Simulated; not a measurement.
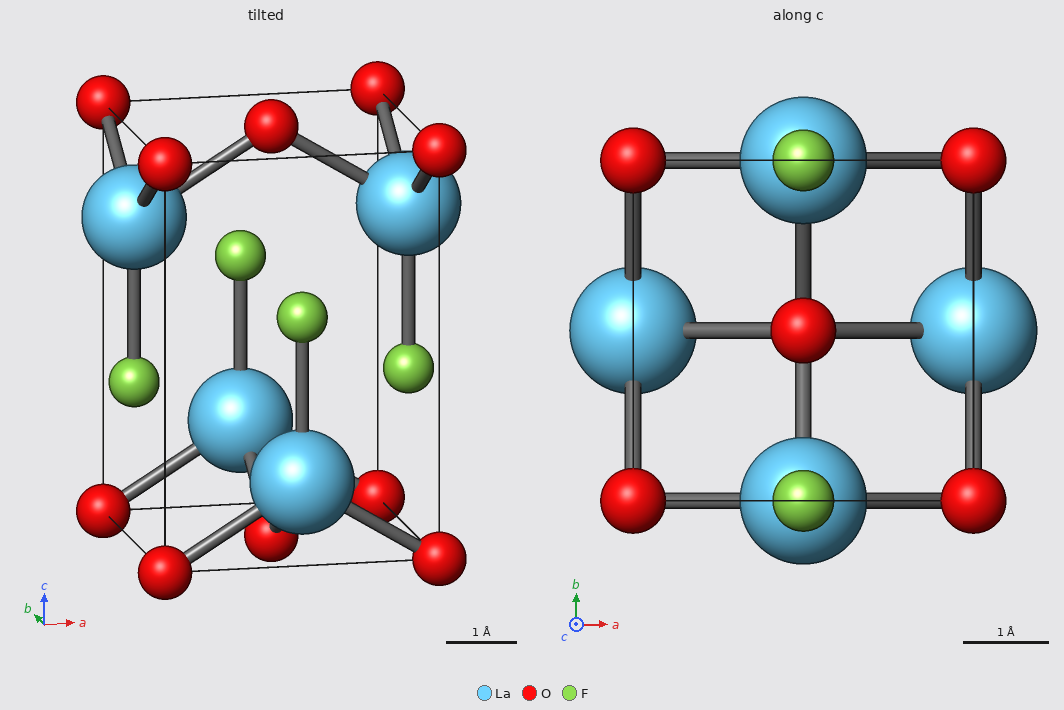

The figure gives a ball-and-stick picture of the atoms, viewed slightly off an axis and along the c axis. Thin lines show the conventional unit cell, with boundary atoms drawn in all their periodic places.

LaOF, PbFCl type, space group P4/nmm (No. 129), a = 4.040 Å, b = 4.040 Å, c = 6.022 Å, α = 90.00°, β = 90.00°, γ = 90.00°. Provenance: a structure type known for this compound. Earlier steps of the study may have refined or changed the cell and positions. A calculation with the program used it as input.

This one geometry was computed with an electronic-structure code (DFT, plane waves, PAW) at five levels of theory: HSE06, PBE with spin-orbit coupling, LDA, PBEsol and r2SCAN.

Which level gives the highest pressure at this volume, and what does that say about its equilibrium volume?

Answer. Highest: PBE with spin-orbit coupling (0.0 GPa), which points to the largest equilibrium volume. Lowest, with the smallest volume: LDA (-7.7 GPa). Levels within 0.5 GPa of each other can't be told apart.

How does the band gap change with the level of theory?

Answer. LDA: a gap of 4.28 eV on the k-mesh; PBEsol: a gap of 4.36 eV on the k-mesh; PBE with spin-orbit coupling: a gap of 4.42 eV on the k-mesh; r2SCAN: a gap of 4.87 eV on the k-mesh; HSE06: a gap of 6.21 eV on the k-mesh.

Collect the results in a table.

Answer.
| level | cutoff (eV) | k-mesh of the run's cell | gap (eV) | pressure (GPa) |
| --- | --- | --- | --- | --- |
| HSE06 | 420 | 4×4×4 | 6.21 | -2.2 |
| PBE with spin-orbit coupling | 420 | 8×8×4 | 4.42 | 0.0 |
| LDA | 420 | 8×8×4 | 4.28 | -7.7 |
| PBEsol | 420 | 8×8×4 | 4.36 | -4.3 |
| r2SCAN | 500 | 8×8×4 | 4.87 | -1.8 |

Gaps are taken on the k-mesh, the band path or extra points of each run.

Wall time of the runs with 6 atoms in the input: LDA single point, 5.8 s; PBEsol single point, 5.8 s; r2SCAN single point, 13 s; PBE single point with spin-orbit coupling, 59 s; HSE06 single point, 64 s. They ran on 4 threads of Arm Neoverse N1. Launch command: `dft run input.yaml --threads 4 --pin off --max-ram 8192MiB --backend cpu --events-out ev --progress --plain --runs-dir out`. The times give a sense of scale, and aren't a controlled comparison. The hosts were shared, and the program was a development build.
